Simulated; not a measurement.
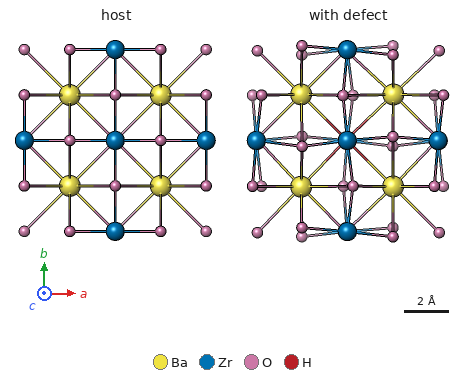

Left: perfect BaZrO3. Right: the same region with one point defect, after relaxing the atoms in a supercell of 40 sites. The picture is a ball-and-stick view of the atoms within 6.0 Å of one point, in a slice 5.0 Å thick across the line of sight, seen along the c axis.

Level of theory: DFT, PBEsol, PAW, plane waves. Settings: plane-wave cutoff 420 eV; k-point mesh 1 × 1 × 1; mesh shifted by (0.25, 0.25, 0.25); no spin polarisation. Fermi-Dirac smearing of 0.01 eV. A uniform background neutralises the charged cell. The axes drawn are those of the host's conventional cell.

Question: What kind of defect was made?

Answer: An oxygen atom is replaced by hydrogen.

The charge state of the cell is −1.

Question: How does the lattice respond?

Answer: In the host the O atom has 2 Zr at 2.09 Å; the H atom ends with 2 Zr at 2.13 Å. Of the host's atoms, an oxygen atom moves furthest from its site, by 0.27 Å. The H atom itself moves about 0.06 Å from where it was put, the exact value depending on how a shift of the host is counted.

Limits of the set-up: the periodic images lie only 8.4 Å apart, so the values are limited by the cell's size; the cell is charged, on a uniform background, and energies carry no finite-size correction.

Run time: a run of the PBEsol relaxation behind this (40 atoms in its input) needed 6.7 s (wall time) on one NVIDIA GB200 GPU, with 8 threads of Arm Neoverse V2. Command: `dft run in.yaml --threads 8 --pin off --max-ram 118750MiB --runs-dir r --events-out ev --progress --plain --backend cuda --devices 0, --max-vram 170GiB`. The machine was shared, and the program was a development build.
